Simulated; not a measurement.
**Two runs on Pt**

System: Pt (Fm-3m, 1 atom in the cell).
Method of run 1: DFT PBE, scalar-relativistic, plane waves, PAW, no spin polarisation.

Text and figures count atoms from 1; the logs count them from 0 in places.

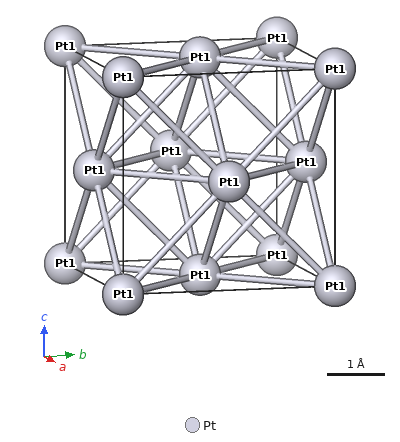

**Figure 1.** The structure as given in the input (ball-and-stick view of the cell 4 times as large as that of the calculation, set on its symmetry axes, seen slightly off an axis; atoms are numbered from 1 in the order of the input). Near neighbours in the crystal (not all of them lie inside the picture): Pt has 12 Pt at 2.77 Å.

Input, run 1:
```yaml
crystal:
  lattice:
    - [0.0, 1.96, 1.96]
    - [1.96, 0.0, 1.96]
    - [1.96, 1.96, 0.0]
  atoms:
    - { symbol: Pt, position: [0.0, 0.0, 0.0] }
basis:
  ecutwfc: 600
  ecutrho_ratio: 5
kpoints:
  mp_grid: { grid: [8, 8, 8] }
hamiltonian:
  xc: pbe
scf:
  occupations: { method: gaussian, width: 0.05 }
output:
  forces: true
  stress: true
  eigenvalues: true
```

Hardware: 8 threads of an x86-64 CPU, shared host.

Output, shortened to warnings, some set-up lines, iterations and results (run 1):
```
Basis set: ecut = 600 eV, 531 PW (Γ), exchange–correlation on 50×50×50 points (8 copies of the dense FFT grid, shifted against one another)
Symmetry: 48 space group operations
k-points: 29 of 512
Initial density: superposition of atomic densities (neutral atoms: chi_scale 0, normalization atom), corrected by the library's trained network
[...]
SCF iter   1: F=—  HF=-12522.985565 eV  |F-HF|=—  |Δ(HF+E_count)|=         —  Δρ=4.78e-3  dr2=2.12e-3  ethr=1.77e-3  ⟨swp⟩=5.6  Hψ=2119  notcnv=0
SCF iter   2: F=—  HF=-12522.985474 eV  |F-HF|=—  |Δ(HF+E_count)|=   9.10e-5  Δρ=2.39e-3  dr2=4.54e-4  ethr=1.18e-5  ⟨swp⟩=1.7  Hψ=688  notcnv=0
SCF iter   3: F=—  HF=-12522.985524 eV  |F-HF|=—  |Δ(HF+E_count)|=   5.08e-5  Δρ=3.00e-4  dr2=3.13e-6  ethr=2.52e-6  ⟨swp⟩=2.0  Hψ=507  notcnv=0
SCF iter   4: F=—  HF=-12522.985537 eV  |F-HF|=—  |Δ(HF+E_count)|=   1.24e-5  Δρ=4.06e-5  dr2=8.84e-8  ethr=1.74e-8  ⟨swp⟩=2.9  Hψ=689  notcnv=0
SCF iter   5: F=-12522.985537 eV  HF=-12522.985537 eV  |F-HF|=7.49e-10  |Δ(HF+E_count)|=   4.45e-8  Δρ=5.04e-6  dr2=2.53e-9  ethr=4.91e-10  ⟨swp⟩=2.1  Hψ=580  notcnv=0
SCF iter   6: F=-12522.985537 eV  HF=-12522.985537 eV  |F-HF|=1.82e-12  |Δ(HF+E_count)|=  1.96e-10  Δρ=4.61e-7  dr2=7.49e-12  ethr=1.40e-11  ⟨swp⟩=2.3  Hψ=1202  notcnv=0
SCF 1 converged in 6 iterations: F = -12522.985537 eV  dr2 = 7.49e-12
SCF converged after 6 iterations
Free energy (F): -12522.985537 eV
Harris-Foulkes:  -12522.985537 eV  (|F-HF|=1.82e-12)
Internal energy: -12522.982886 eV  (E = F + TS)
E sigma→0 (E₀):  -12522.984211 eV
Entropy (-TS):   -0.002651 eV (-2.651 meV/atom)
Fermi energy:    23.398794 eV
--- Per-component energies (eV) ---
  E_band       = -128.416262
  E_kinetic    = 638.180082
  E_local      = -1458.039113  (includes V_loc(G=0)·N_el)
  E_nonlocal   = 199.518041
  E_hartree    = 541.827894
  E_xc         = -262.182745
  E_vxc        = -303.395509  (∫ρ·V_xc dr)
  E_paw        = -9453.893484  (= ΣΔE_a)
  E_vpaw       = -288.335676  (= ΣTr[D̂ρ^β])
  E_aug_tail   = 0.000043  (compensation charges beyond the density's cutoff)
  E_ewald      = -2728.393604
  E_smearing   = -0.002651  (= −TS)
  E_closure    = 0.000000  (closes the sum)
  Σ components = -12522.985537   (vs F -12522.985537, Δ=0.00e0)
--- Forces (eV/Å), atoms counted from 1 ---
  atom   1  Pt     0.00000000    -0.00000000     0.00000000
  max |Σ_I F_I| component: 1.75e-32 eV/Å
--- Stress (GPa, compression-positive) ---
        9.759176      -0.000000       0.000000
        0.000000       9.759176       0.000000
        0.000000      -0.000000       9.759176
  P = ⅓ Tr σ = 9.7592 GPa (97.592 kbar)
```

For run 2 the input was changed thus:
```diff
-    - [0.0, 1.96, 1.96]
-    - [1.96, 0.0, 1.96]
-    - [1.96, 1.96, 0.0]
+    - [0.0, 2.001616732, 2.001616732]
+    - [2.001616732, 0.0, 2.001616732]
+    - [2.001616732, 2.001616732, 0.0]
```

What does this change do to the results?

With the same functional and potentials, run 2 lies 6.6 meV per atom lower. The pressure goes from 9.76 to −6.51 GPa. The volume per atom goes from 15.06 to 16.04 Å³. The cell is scaled evenly with the atoms at fixed fractional positions, so −ΔP/Δ ln V estimates the bulk modulus midway between the two volumes: about 260 GPa. The number of SCF iterations is the same.

Output, shortened to warnings, some set-up lines, iterations and results (run 2):
```
Basis set: ecut = 600 eV, 531 PW (Γ), exchange–correlation on 54×54×54 points (8 copies of the dense FFT grid, shifted against one another)
Symmetry: 48 space group operations
k-points: 29 of 512
Initial density: superposition of atomic densities (neutral atoms: chi_scale 0, normalization atom), corrected by the library's trained network
[...]
SCF iter   1: F=—  HF=-12522.992488 eV  |F-HF|=—  |Δ(HF+E_count)|=         —  Δρ=5.24e-3  dr2=2.78e-3  ethr=1.77e-3  ⟨swp⟩=5.5  Hψ=2124  notcnv=0
SCF iter   2: F=—  HF=-12522.992138 eV  |F-HF|=—  |Δ(HF+E_count)|=   3.50e-4  Δρ=2.58e-3  dr2=5.89e-4  ethr=1.54e-5  ⟨swp⟩=1.7  Hψ=679  notcnv=0
SCF iter   3: F=—  HF=-12522.992137 eV  |F-HF|=—  |Δ(HF+E_count)|=   1.31e-6  Δρ=3.15e-4  dr2=4.11e-6  ethr=3.27e-6  ⟨swp⟩=2.1  Hψ=511  notcnv=0
SCF iter   4: F=—  HF=-12522.992143 eV  |F-HF|=—  |Δ(HF+E_count)|=   6.20e-6  Δρ=4.17e-5  dr2=7.80e-8  ethr=2.29e-8  ⟨swp⟩=2.7  Hψ=656  notcnv=0
SCF iter   5: F=-12522.992143 eV  HF=-12522.992143 eV  |F-HF|=4.18e-11  |Δ(HF+E_count)|=   9.75e-8  Δρ=4.24e-6  dr2=1.43e-9  ethr=4.33e-10  ⟨swp⟩=2.8  Hψ=650  notcnv=0
SCF iter   6: F=-12522.992143 eV  HF=-12522.992143 eV  |F-HF|=7.28e-12  |Δ(HF+E_count)|=  4.35e-10  Δρ=2.88e-7  dr2=5.03e-12  ethr=7.97e-12  ⟨swp⟩=2.3  Hψ=1119  notcnv=0
SCF 1 converged in 6 iterations: F = -12522.992143 eV  dr2 = 5.03e-12
SCF converged after 6 iterations
Free energy (F): -12522.992143 eV
Harris-Foulkes:  -12522.992143 eV  (|F-HF|=7.28e-12)
Internal energy: -12522.988992 eV  (E = F + TS)
E sigma→0 (E₀):  -12522.990568 eV
Entropy (-TS):   -0.003151 eV (-3.151 meV/atom)
Fermi energy:    21.494695 eV
--- Per-component energies (eV) ---
  E_band       = -157.361930
  E_kinetic    = 635.851674
  E_local      = -1540.974558  (includes V_loc(G=0)·N_el)
  E_nonlocal   = 199.577939
  E_hartree    = 569.160383
  E_xc         = -261.223978
  E_vxc        = -302.090048  (∫ρ·V_xc dr)
  E_paw        = -9453.714448  (= ΣΔE_a)
  E_vpaw       = -288.047665  (= ΣTr[D̂ρ^β])
  E_aug_tail   = 0.000045  (compensation charges beyond the density's cutoff)
  E_ewald      = -2671.666048
  E_smearing   = -0.003151  (= −TS)
  E_closure    = 0.000000  (closes the sum)
  Σ components = -12522.992143   (vs F -12522.992143, Δ=0.00e0)
--- Forces (eV/Å), atoms counted from 1 ---
  atom   1  Pt     0.00000000     0.00000000     0.00000000
  max |Σ_I F_I| component: 3.49e-32 eV/Å
--- Stress (GPa, compression-positive) ---
       -6.505592       0.000000      -0.000000
       -0.000000      -6.505592      -0.000000
        0.000000      -0.000000      -6.505592
  P = ⅓ Tr σ = -6.5056 GPa (-65.056 kbar)
```

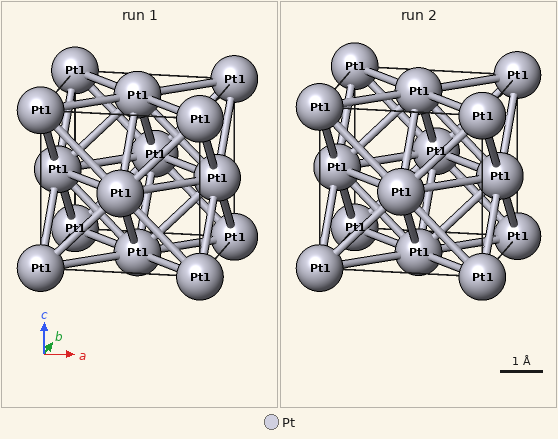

**Figure 2.** The two input geometries at one scale (ball-and-stick view of the cell 4 times as large as that of the calculation, set on its symmetry axes, seen slightly off an axis). No atom moves by more than 0.005 Å relative to the cell. The drawn cell changes as follows: a = b = c 3.920 → 4.003 Å (+2.1 %); the volume changes by +6.5 %. Among the contacts that change: Pt1–Pt1 2.772 → 2.831 Å.

The two runs side by side:

```tsv
quantity	run 1	run 2
outcome	converged	converged
free energy per atom (eV)	−12522.9855	−12522.9921
energy per atom, smearing taken to zero (eV)	−12522.9842	−12522.9906
gap on the mesh (eV)	0.00	0.00
pressure (GPa)	9.76	−6.51
volume per atom (Å³)	15.06	16.04
largest force (eV/Å)	0.000	0.000
SCF iterations	6	6
irreducible k-points	29	29
plane waves at Γ	531	531
```

For both runs: Spin–orbit coupling is left out, which matters for Pt. For run 1: The cell is under a pressure of 9.8 GPa at this level, so it is not at its volume of zero pressure. For run 2: The cell is under a tension of 6.5 GPa at this level, so it is not at its volume of zero pressure.

Of two timed runs behind this (PBE single point), the shorter needed 0.67 s of wall time and the longer 1 s, on 2 threads (processor not recorded). The program was a development build.
